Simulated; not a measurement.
# Si(111) with F: bands and core levels

Aim: core-level components, unfolded bands and work function of Si(111) with F.

Calculated with an electronic-structure code; DFT, PBE, plane-wave PAW, scalar-relativistic; PAW set soft_1.

### Step 1. Set-up

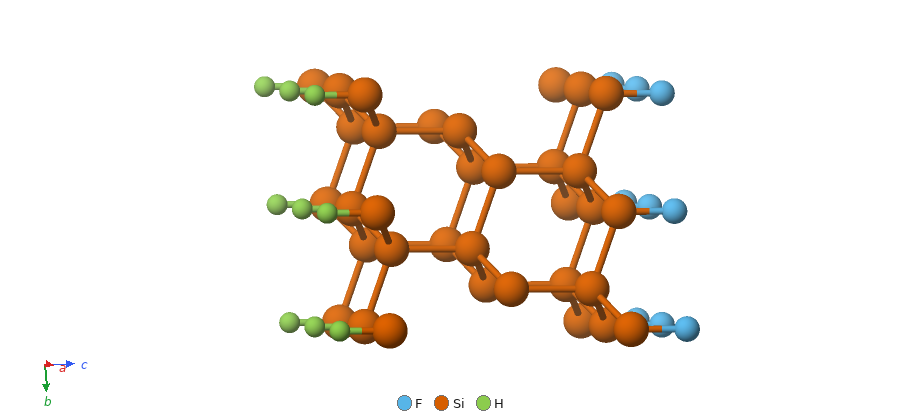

Start, viewed from the side, with the c axis across the page; fluorine blue, silicon orange, hydrogen green. Some periodic images of atoms are drawn too.

The cell holds 32 atoms: 4 F, 24 Si and 4 H. Cell: a = 7.679 Å, b = 7.679 Å, c = 24.144 Å, α = 90.0°, β = 90.0°, γ = 60.0°. It derives from Si. How the cell was made: terminated face; group: F; share of top atoms: 1; rest: H; oxygen in back bonds: 0; lower face: H. Regions: ad, 4 atoms (4 F); L1, 4 atoms (4 Si); L2, 4 atoms (4 Si); L3, 4 atoms (4 Si); mid, 4 atoms (4 Si); rest, 12 atoms (8 Si and 4 H). Vacuum lies along c.

### Step 2. Relaxation

The cut or typed positions aren't at rest, and spectra shift with geometry, so the relaxation comes first. 12 atoms are held to stand for the bulk. A dipole correction cancels the field between unlike faces.

Contents of input.yaml:

```yaml
crystal:
  lattice:
    - [7.6791796437, 0.0, 0.0]
    - [3.8395898218, 6.6503646517, 0.0]
    - [0.0, 0.0, 24.1437769138]
  atoms:
    - { symbol: F, position: [0.0, 0.0, 0.710070217] }
    - { symbol: F, position: [0.5, 0.0, 0.710070217] }
    - { symbol: F, position: [0.0, 0.5, 0.710070217] }
    - { symbol: F, position: [0.5, 0.5, 0.710070217] }
    - { symbol: Si, position: [0.0, 0.0, 0.642557996] }
    - { symbol: Si, position: [0.5, 0.0, 0.642557996] }
    - { symbol: Si, position: [0.0, 0.5, 0.642557996] }
    - { symbol: Si, position: [0.5, 0.5, 0.642557996] }
    - { symbol: Si, position: [0.833333333, 0.333333333, 0.610096091] }
    - { symbol: Si, position: [0.333333333, 0.333333333, 0.610096091] }
    - { symbol: Si, position: [0.833333333, 0.833333333, 0.610096091] }
    - { symbol: Si, position: [0.333333333, 0.833333333, 0.610096091] }
    - { symbol: Si, position: [0.833333333, 0.333333333, 0.512710377] }
    - { symbol: Si, position: [0.333333333, 0.333333333, 0.512710377] }
    - { symbol: Si, position: [0.833333333, 0.833333333, 0.512710377] }
    - { symbol: Si, position: [0.333333333, 0.833333333, 0.512710377] }
    - { symbol: Si, position: [0.166666667, 0.166666667, 0.480248472] }
    - { symbol: Si, position: [0.666666667, 0.166666667, 0.480248472] }
    - { symbol: Si, position: [0.166666667, 0.666666667, 0.480248472] }
    - { symbol: Si, position: [0.666666667, 0.666666667, 0.480248472] }
    - { symbol: Si, position: [0.166666667, 0.166666667, 0.382862757] }
    - { symbol: Si, position: [0.666666667, 0.166666667, 0.382862757] }
    - { symbol: Si, position: [0.166666667, 0.666666667, 0.382862757] }
    - { symbol: Si, position: [0.666666667, 0.666666667, 0.382862757] }
    - { symbol: Si, position: [0.0, 0.0, 0.350400852] }
    - { symbol: Si, position: [0.5, 0.0, 0.350400852] }
    - { symbol: Si, position: [0.0, 0.5, 0.350400852] }
    - { symbol: Si, position: [0.5, 0.5, 0.350400852] }
    - { symbol: H, position: [0.0, 0.0, 0.289929783] }
    - { symbol: H, position: [0.5, 0.0, 0.289929783] }
    - { symbol: H, position: [0.0, 0.5, 0.289929783] }
    - { symbol: H, position: [0.5, 0.5, 0.289929783] }
kpoints:
  mp_grid: { grid: [3, 3, 1] }
scf:
  occupations: { method: fermi_dirac, width: 0.02 }
  n_extra_bands: 23
hamiltonian:
  xc: pbe
  pseudopotentials: { kind: paw, paw: { folder: soft_1 } }
output:
  forces: true
  write_potential: true
  volumetric_format: []
efield:
  axis: 3
  dipole_correction: true
relax:
  f_tol: 0.03
  max_steps: 70
  constraints: [{ sites: [20, 21, 22, 23, 24, 25, 26, 27, 28, 29, 30, 31] }]
```

The run is started by

```console
$ dft run input.yaml --threads 4 --pin off --max-ram 11264MiB --backend cpu --events-out ev --progress --plain --runs-dir out
```

Numbers of over 12 decimals in the logs are rounded to 6 here.

Output:

```text
scf.n_extra_bands = 23 over 64 filled bands (N_el = 128.0): the run solves 87 bands
Engine: dft, x86_64-unknown-linux-gnu
Pseudopotentials: kind: paw
Pseudopotential: F, paw, valence charge 7, recommended cutoff 420 eV (normal), soft_1/F.paw
Pseudopotential: Si, paw, valence charge 4, recommended cutoff 420 eV (normal), soft_1/Si.paw
Pseudopotential: H, paw, valence charge 1, recommended cutoff 420 eV (normal), soft_1/H.paw
Functional definition: PBE
  parameter kappa = 0.804
  parameter beta = 0.066725
  exchange = pbe_x(kappa = kappa, mu = beta*pi^2/3)
  correlation = pbe_c(beta = beta)
Crystal: 32 atoms, lattice volume = 1233.007 Å³
Basis set: ecut = 420 eV, 24051 PW (Γ), exchange–correlation on 108×108×324 points (8 copies of the dense FFT grid, shifted against one another)
Bands: 87, of which v1, the nominal top of the filled ones, is band 64 counted from 1 (63 counted from 0)
Symmetry: 24 space group operations
Space group: P3m1 (ITA 156), of the structure as read, at distance tolerance 1.1e-4 Å
k-points: 3 of 9 (time reversal used)
Non-local potential: F, projectors of the file, l = 0: 2, l = 1: 2, l = 2: 1
Non-local potential: Si, projectors of the file, l = 0: 2, l = 1: 2, l = 2: 1
Non-local potential: H, projectors of the file, l = 0: 2, l = 1: 1
PAW form: soft (Blöchl's): semilocal exchange-correlation on the pseudo side does not see the compensation charge
PAW one-centre angular grid: F, 110 points (default); XC on 64 Gauss nodes
PAW one-centre angular grid: Si, 110 points (default); XC on 64 Gauss nodes
PAW one-centre angular grid: H, 110 points (default); XC on 64 Gauss nodes
Initial density: superposition of atomic densities (neutral atoms: chi_scale 0, normalization atom)
Initial wavefunctions: pseudopotential atomic-orbital guess
Functional: x = pbe(κ = 0.804, μ = 0.219515), c = pbe(β = 0.066725)
SCF iter   1: F=—  HF=-18564.255647 eV  |F-HF|=—  |Δ(HF+E_count)|=         —  Δρ=4.38e-2  dr2=2.06e1  ethr=3.10e-3  p=0.000 e·Å  D=2.18e-8 V/Å  ΔV_dip=-0.00 eV  dr2_dipole=2.01e-1  V_vac-E_F(+/−)=6.25/6.25 eV  ⟨swp⟩=11.3  Hψ=1769  notcnv=0
efield: sawtooth ramp at fractional position 0.9500 (placed from the atoms, in the widest stretch of the axis that holds none; the zero of the levels goes with the place), width 0.1000; the density the first Hamiltonian is built on has a dipole p = 0.000 e·Å; the dipole correction subtracts the counter field D = 2.18e-8 V/Å, which shifts the + side's vacuum level by -0.00 eV against the − side's; the planar-averaged density in the ramp window peaks in size at 1.5e-6 e/Å³
preconditioner: auto → Resta (q_TF=auto, 1.870 Å⁻¹)  ε∞=2.9  [insulator: Δε(μ)=1.303 eV  Ē_g=8.499 eV  σ=0.020 eV  W_gap=1.00  n_scr=134 (ndim 8)  ℏωp=11.6 eV  f_vac=0.485  D(μ)=0.00/eV (n_scr^D=0)  ε∞_Penn≈2.9  vacuum switching on, ρ_ref=5.2e-3 e/Å³]
SCF iter   2: F=—  HF=-18559.711300 eV  |F-HF|=—  |Δ(HF+E_count)|=    4.54e0  Δρ=2.22e-2  dr2=4.71e0  ethr=3.10e-3  p=-0.368 e·Å  D=-5.40e-2 V/Å  ΔV_dip=1.30 eV  dr2_dipole=7.08e-3  V_vac-E_F(+/−)=6.75/5.45 eV  ⟨swp⟩=2.7  Hψ=531  notcnv=0  defer=49
SCF iter   3: F=—  HF=-18558.843588 eV  |F-HF|=—  |Δ(HF+E_count)|=   8.68e-1  Δρ=9.66e-3  dr2=1.25e0  ethr=3.10e-3  p=-0.333 e·Å  D=-4.89e-2 V/Å  ΔV_dip=1.18 eV  dr2_dipole=1.44e-1  V_vac-E_F(+/−)=6.08/4.90 eV  ⟨swp⟩=3.0  Hψ=537  notcnv=0  defer=43
SCF iter   4: F=—  HF=-18558.637812 eV  |F-HF|=—  |Δ(HF+E_count)|=   2.06e-1  Δρ=1.50e-3  dr2=2.17e-1  ethr=9.73e-4  p=-0.699 e·Å  D=-1.03e-1 V/Å  ΔV_dip=2.48 eV  dr2_dipole=9.24e-2  V_vac-E_F(+/−)=6.44/3.97 eV  ⟨swp⟩=3.3  Hψ=482  notcnv=0  defer=40
SCF iter   5: F=—  HF=-18558.614966 eV  |F-HF|=—  |Δ(HF+E_count)|=   2.28e-2  Δρ=1.00e-3  dr2=1.49e-2  ethr=1.70e-4  p=-0.573 e·Å  D=-8.40e-2 V/Å  ΔV_dip=2.03 eV  dr2_dipole=1.58e-3  V_vac-E_F(+/−)=6.23/4.20 eV  ⟨swp⟩=3.3  Hψ=350  notcnv=0  defer=40
SCF iter   6: F=—  HF=-18558.624621 eV  |F-HF|=—  |Δ(HF+E_count)|=   9.66e-3  Δρ=3.42e-4  dr2=3.33e-3  ethr=1.16e-5  p=-0.597 e·Å  D=-8.77e-2 V/Å  ΔV_dip=2.12 eV  dr2_dipole=5.86e-6  V_vac-E_F(+/−)=6.19/4.07 eV  ⟨swp⟩=3.0  Hψ=426  notcnv=0  defer=40
SCF iter   7: F=—  HF=-18558.625626 eV  |F-HF|=—  |Δ(HF+E_count)|=   1.01e-3  Δρ=1.13e-4  dr2=2.34e-4  ethr=2.60e-6  p=-0.599 e·Å  D=-8.79e-2 V/Å  ΔV_dip=2.12 eV  dr2_dipole=3.85e-5  V_vac-E_F(+/−)=6.19/4.07 eV  ⟨swp⟩=2.3  Hψ=440  notcnv=0  defer=40
SCF iter   8: F=—  HF=-18558.625707 eV  |F-HF|=—  |Δ(HF+E_count)|=   8.10e-5  Δρ=3.15e-5  dr2=2.93e-5  ethr=1.83e-7  p=-0.603 e·Å  D=-8.85e-2 V/Å  ΔV_dip=2.14 eV  dr2_dipole=7.46e-7  V_vac-E_F(+/−)=6.19/4.05 eV  ⟨swp⟩=2.3  Hψ=427  notcnv=0  defer=40
SCF iter   9: F=-18558.625714 eV  HF=-18558.625715 eV  |F-HF|=6.72e-7  |Δ(HF+E_count)|=   7.37e-6  Δρ=9.86e-6  dr2=1.94e-6  ethr=1.76e-8  p=-0.603 e·Å  D=-8.84e-2 V/Å  ΔV_dip=2.14 eV  dr2_dipole=1.60e-7  V_vac-E_F(+/−)=6.19/4.05 eV  ⟨swp⟩=13.0  Hψ=2618  notcnv=0
SCF 1 converged in 9 iterations: F = -18558.625714 eV  dr2 = 1.94e-6
  greatest PAW one-centre occupation: 0.932 electrons in one spin orbital (limit 2), on the F atom at site 3 (counted from 0), in its partial waves of l = 0
relax step   1: F+E_penalty+E_count = -18558.62571412 eV  Δ(F+E_penalty+E_count) = +0.000e0 eV  max|allowed force component| = 2.977e-1 eV/Å  Δτ_max = 0.0000 Å  (9 SCF iters, dr2 threshold 2.25e-5 eV, accepted)
Initial density: handed on by an earlier stage of this run
Initial wavefunctions: those handed on with the density
iter 1 solved again at ethr=1.18e-5 eV; its pass at ethr=3.10e-3 eV (dr2=1.51e-2 eV) is discarded
SCF iter   1: F=—  HF=-18558.645054 eV  |F-HF|=—  |Δ(HF+E_count)|=         —  Δρ=1.50e-3  dr2=1.85e-2  ethr=1.18e-5  p=-0.603 e·Å  D=-8.84e-2 V/Å  ΔV_dip=2.14 eV  dr2_dipole=3.09e-5  V_vac-E_F(+/−)=6.18/4.05 eV  ⟨swp⟩=2.7  Hψ=880  notcnv=0  defer=38
efield: sawtooth ramp at fractional position 0.9500 (handed on by an earlier solve), width 0.1000; the density the first Hamiltonian is built on has a dipole p = -0.603 e·Å; the dipole correction subtracts the counter field D = -8.84e-2 V/Å, which shifts the + side's vacuum level by +2.14 eV against the − side's; the planar-averaged density in the ramp window peaks in size at 3.4e-6 e/Å³
preconditioner: auto → Resta (q_TF=auto, 1.870 Å⁻¹)  ε∞=3.1  [insulator: Δε(μ)=0.992 eV  Ē_g=8.005 eV  σ=0.020 eV  W_gap=1.00  n_scr=134 (ndim 8)  ℏωp=11.6 eV  f_vac=0.507  D(μ)=0.00/eV (n_scr^D=0)  ε∞_Penn≈3.1  vacuum switching on, ρ_ref=4.6e-3 e/Å³]
[...]
SCF iter   3: F=—  HF=-18558.644803 eV  |F-HF|=—  |Δ(HF+E_count)|=   5.41e-4  Δρ=9.79e-6  dr2=9.07e-6  ethr=2.20e-8  p=-0.584 e·Å  D=-8.57e-2 V/Å  ΔV_dip=2.07 eV  dr2_dipole=5.38e-6  V_vac-E_F(+/−)=6.11/4.04 eV  ⟨swp⟩=2.0  Hψ=415  notcnv=0  defer=38
SCF iter   4: F=—  HF=-18558.644801 eV  |F-HF|=—  |Δ(HF+E_count)|=   1.41e-6  Δρ=5.69e-6  dr2=1.06e-6  ethr=7.08e-9  p=-0.583 e·Å  D=-8.55e-2 V/Å  ΔV_dip=2.06 eV  dr2_dipole=1.26e-7  V_vac-E_F(+/−)=6.11/4.05 eV  ⟨swp⟩=2.0  Hψ=276  notcnv=0  defer=38
SCF iter   5: F=—  HF=-18558.644801 eV  |F-HF|=—  |Δ(HF+E_count)|=   6.02e-8  Δρ=3.63e-6  dr2=1.20e-7  ethr=8.26e-10  p=-0.583 e·Å  D=-8.55e-2 V/Å  ΔV_dip=2.06 eV  dr2_dipole=3.31e-9  V_vac-E_F(+/−)=6.11/4.05 eV  ⟨swp⟩=2.0  Hψ=363  notcnv=0  defer=38
SCF iter   6: F=-18558.644801 eV  HF=-18558.644801 eV  |F-HF|=5.92e-9  |Δ(HF+E_count)|=   1.70e-8  Δρ=1.09e-6  dr2=1.50e-8  ethr=7.81e-11  p=-0.582 e·Å  D=-8.55e-2 V/Å  ΔV_dip=2.06 eV  dr2_dipole=1.24e-10  V_vac-E_F(+/−)=6.11/4.05 eV  ⟨swp⟩=10.3  Hψ=1917  notcnv=0
SCF 4 converged in 6 iterations: F = -18558.644801 eV  dr2 = 1.50e-8
relax step   4: F+E_penalty+E_count = -18558.64480141 eV  Δ(F+E_penalty+E_count) = -2.867e-4 eV  max|allowed force component| = 3.531e-4 eV/Å  Δτ_max = 0.0012 Å  (6 SCF iters, accepted)
NSCF: frozen V_eff on 3 k-points
the band table was solved once a step of the walk had ended and its energy, with any forces and stress, was formed, with the checks that follow a solve (1714 applications of the Hamiltonian). They found nothing against the state; the energy, forces and stress were not computed again (output.eigenvalues in the input reference)
WARN: The output density's exchange-correlation potential varies sharply where the density is thin. Do not read a vacuum level from v_tot or v_xc, or from such a field of the output density. On a cell that repeats whose density bears no net charge and no dipole along the vacuum's axis use v_es (v_loc + v_h of the components); under efield.dipole_correction with no amplitude use v_es + v_field, which holds any externa [...]
SCF converged after 6 iterations
Free energy (F): -18558.644801 eV
Harris-Foulkes:  -18558.644801 eV  (|F-HF|=5.92e-9)
Internal energy: -18558.644801 eV  (E = F + TS)
E sigma→0 (E₀):  -18558.644801 eV
Fermi energy:    -0.134705 eV
Dipole field:    D = -0.085491 V/Å  (p = -0.582540 e·Å, saw-weighted, corrected)
Work function:   Φ+ = 6.1094 eV   Φ− = 4.0453 eV
Levels:          The Fermi level and band energies are counted from a zero that moves with the ramp; work functions are not
--- Per-component energies (eV) ---
  E_band       = -892.812221
  E_kinetic    = 1823.359101
  E_local      = -36432.459639  (includes V_loc(G=0)·N_el)
  E_nonlocal   = 896.113795
  E_hartree    = 17363.067428
  E_xc         = -1695.556608
  E_vxc        = -1582.531295  (∫ρ·V_xc dr)
  E_paw        = -13100.594885  (= ΣΔE_a)
  E_vpaw       = -333.335462  (= ΣTr[D̂ρ^β])
  E_aug_tail   = -0.000286  (compensation charges beyond the density's cutoff)
  E_efield     = 0.024901  (sawtooth field / dipole correction)
  E_vefield    = 9.914920  (∫n·V_field dr)
  E_ewald      = 12587.401392
  E_smearing   = -0.000000  (= −TS)
  E_closure    = -0.000000  (closes the sum)
  Σ components = -18558.644801   (vs F -18558.644801, Δ=0.00e0)
--- Forces (eV/Å), atoms counted from 1 ---
  atom   1  F     -0.00000000    -0.00000000    -0.00035314
  atom   2  F     -0.00000000    -0.00000000    -0.00035314
  atom   3  F     -0.00000000     0.00000000    -0.00035314
  atom   4  F     -0.00000000    -0.00000000    -0.00035314
  atom   5  Si    -0.00000000    -0.00000000     0.00010298
  atom   6  Si    -0.00000000     0.00000000     0.00010298
  atom   7  Si    -0.00000000    -0.00000000     0.00010298
  atom   8  Si    -0.00000000     0.00000000     0.00010298
  atom   9  Si     0.00000000     0.00000000     0.00005056
  atom  10  Si     0.00000000     0.00000000     0.00005056
  atom  11  Si     0.00000000     0.00000000     0.00005056
  atom  12  Si     0.00000000     0.00000000     0.00005056
  atom  13  Si    -0.00000000    -0.00000000     0.00001239
  atom  14  Si    -0.00000000    -0.00000000     0.00001239
  atom  15  Si    -0.00000000    -0.00000000     0.00001239
  atom  16  Si    -0.00000000     0.00000000     0.00001239
  atom  17  Si     0.00000000     0.00000000     0.00006150
  atom  18  Si     0.00000000     0.00000000     0.00006150
  atom  19  Si     0.00000000     0.00000000     0.00006150
  atom  20  Si     0.00000000     0.00000000     0.00006150
  atom  21  Si    -0.00000000    -0.00000000    -0.07836665
  atom  22  Si    -0.00000000    -0.00000000    -0.07836665
  atom  23  Si    -0.00000000    -0.00000000    -0.07836665
  atom  24  Si    -0.00000000    -0.00000000    -0.07836665
  atom  25  Si     0.00000000     0.00000000     0.84918662
  atom  26  Si     0.00000000     0.00000000     0.84918662
  atom  27  Si     0.00000000     0.00000000     0.84918662
  atom  28  Si     0.00000000     0.00000000     0.84918662
  atom  29  H     -0.00000000     0.00000000    -0.77075784
  atom  30  H     -0.00000000     0.00000000    -0.77075784
  atom  31  H     -0.00000000     0.00000000    -0.77075784
  atom  32  H     -0.00000000     0.00000000    -0.77075784
  max |Σ_I F_I| component: 2.54e-4 eV/Å
--- Band table (eV) ---
  k-point 0: bands = [... 60 lower, -1.0901, -1.0901, -0.6272, -0.6272, 0.3660, 0.3660, 0.3660, 0.9560, ... 19 higher]
  k-point 1: bands = [... 60 lower, -2.0714, -1.6296, -1.5702, -1.0184, 0.4977, 1.1217, 1.2449, 1.2494, ... 19 higher]
  k-point 2: bands = [... 60 lower, -2.4063, -1.9828, -1.9828, -1.9828, 1.3757, 1.6346, 1.6346, 1.6346, ... 19 higher]
--- Relaxed structure (4 steps of the walk, 4 accepted, 0 SCFs on fresh bases) ---
  F+E_penalty+E_count = -18558.64480141 eV   max|allowed force component| = 3.531e-4 eV/Å
  atoms:
    - { symbol: F, position: [1.2290901745519297e-19, 0, 0.710598] }
    - { symbol: F, position: [0.500000, 0.0, 0.710598] }
    - { symbol: F, position: [-2.7755575615628914e-17, 0.500000, 0.710598] }
    - { symbol: F, position: [0.500000, 0.500000, 0.710598] }
    - { symbol: Si, position: [2.0930392759839878e-19, 0, 0.643457] }
    - { symbol: Si, position: [0.500000, 0.0, 0.643457] }
    - { symbol: Si, position: [-2.7755575615628914e-17, 0.500000, 0.643457] }
    - { symbol: Si, position: [0.500000, 0.500000, 0.643457] }
    - { symbol: Si, position: [0.833333, 0.333333, 0.611685] }
    - { symbol: Si, position: [0.333333, 0.333333, 0.611685] }
    - { symbol: Si, position: [0.833333, 0.833333, 0.611685] }
    - { symbol: Si, position: [0.333333, 0.833333, 0.611685] }
    - { symbol: Si, position: [0.833333, 0.333333, 0.513665] }
    - { symbol: Si, position: [0.333333, 0.333333, 0.513665] }
    - { symbol: Si, position: [0.833333, 0.833333, 0.513665] }
    - { symbol: Si, position: [0.333333, 0.833333, 0.513665] }
    - { symbol: Si, position: [0.166667, 0.166667, 0.480613] }
    - { symbol: Si, position: [0.666667, 0.166667, 0.480613] }
    - { symbol: Si, position: [0.166667, 0.666667, 0.480613] }
    - { symbol: Si, position: [0.666667, 0.666667, 0.480613] }
    - { symbol: Si, position: [0.166667, 0.166667, 0.382862757] }
    - { symbol: Si, position: [0.666667, 0.166667, 0.382862757] }
    - { symbol: Si, position: [0.166667, 0.666667, 0.382862757] }
    - { symbol: Si, position: [0.666667, 0.666667, 0.382862757] }
    - { symbol: Si, position: [0.0, 0.0, 0.350400852] }
    - { symbol: Si, position: [0.500000, 0.0, 0.350400852] }
    - { symbol: Si, position: [-2.7755575615628914e-17, 0.500000, 0.350400852] }
    - { symbol: Si, position: [0.500000, 0.500000, 0.350400852] }
    - { symbol: H, position: [0.0, 0.0, 0.289929783] }
    - { symbol: H, position: [0.500000, 0.0, 0.289929783] }
    - { symbol: H, position: [-2.7755575615628914e-17, 0.500000, 0.289929783] }
    - { symbol: H, position: [0.500000, 0.500000, 0.289929783] }
```

The job ended after 3 min (4 threads of Intel Xeon at 2.50GHz (Skylake/Cascade Lake), shared host; peak memory 1.8 GiB).

Relaxation path:

```csv
step,energy less that of the first step (eV),largest force component (eV/Å)
1,0.0000,0.2977
2,-0.0168,0.1760
3,-0.0188,0.0677
4,-0.0191,0.0004
```

Forces are held to the 24 operations that the run works with; a distortion that breaks them can't arise in this run.

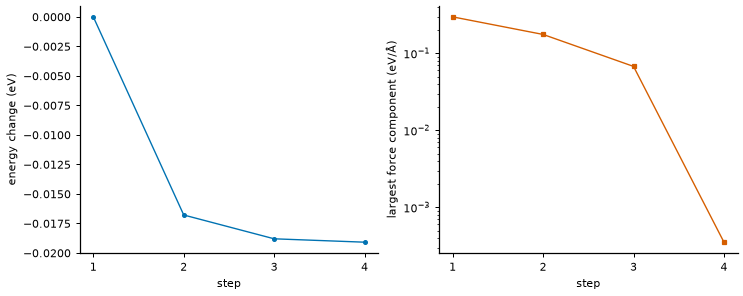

Energy and largest force along the relaxation.

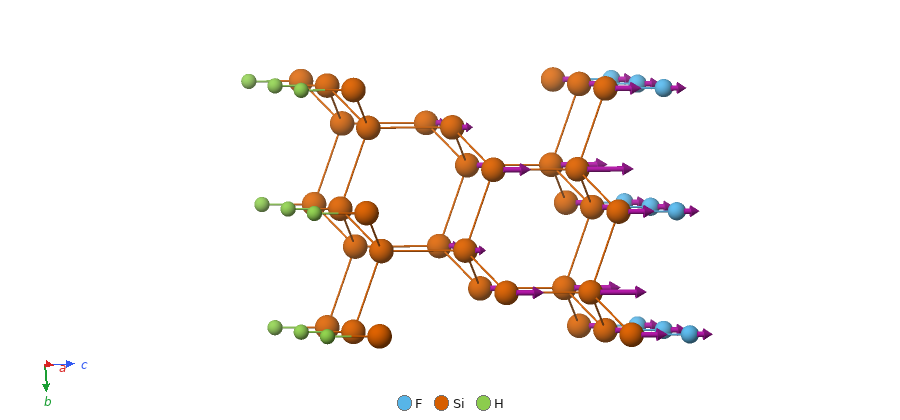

Displacements in the relaxation, exaggerated; the longest in the cell stands for 0.04 Å. Some periodic images of atoms are drawn too.

The atoms that moved most (Å):

```csv
atom,dx,dy,dz,length
Si12,0.000,0.000,0.038,0.038
Si11,0.000,0.000,0.038,0.038
Si10,0.000,0.000,0.038,0.038
Si9,0.000,0.000,0.038,0.038
Si16,0.000,0.000,0.023,0.023
Si15,0.000,0.000,0.023,0.023
Si14,0.000,0.000,0.023,0.023
Si13,0.000,0.000,0.023,0.023
```

This step gave:

| Property | Result |
| --- | --- |
| free energy | -18558.6448 eV |
| Fermi energy | -0.1347 eV |
| symmetry operations | 24 |
| gap on the k-mesh | 0.9932 eV |
| ionisation potential, upper face | 6.602 eV |
| upper vacuum level less the lowest empty level (Kohn–Sham affinity) | 5.609 eV |
| ionisation potential, lower face | 4.538 eV |

The relaxation ends 0.6 meV an atom lower, with a largest force component of 3.5e-4 eV/Å on the free atoms.

[end of part 1 of 4]

[Logs are printed without paths, hosts, clocks, repeated set-up lines and the standing remarks that a program may print on its own settings, such as how far it seeks lower states.]

[Hosts, paths, dates, database ids (printed as entryN), source tags and the programs' standing remarks are cut or masked in the printed files.]

[Maps of the electrostatic potential energy from the program leave out the sawtooth potential of an applied field or a dipole correction, so their vacuum need not be flat; work functions include it.]
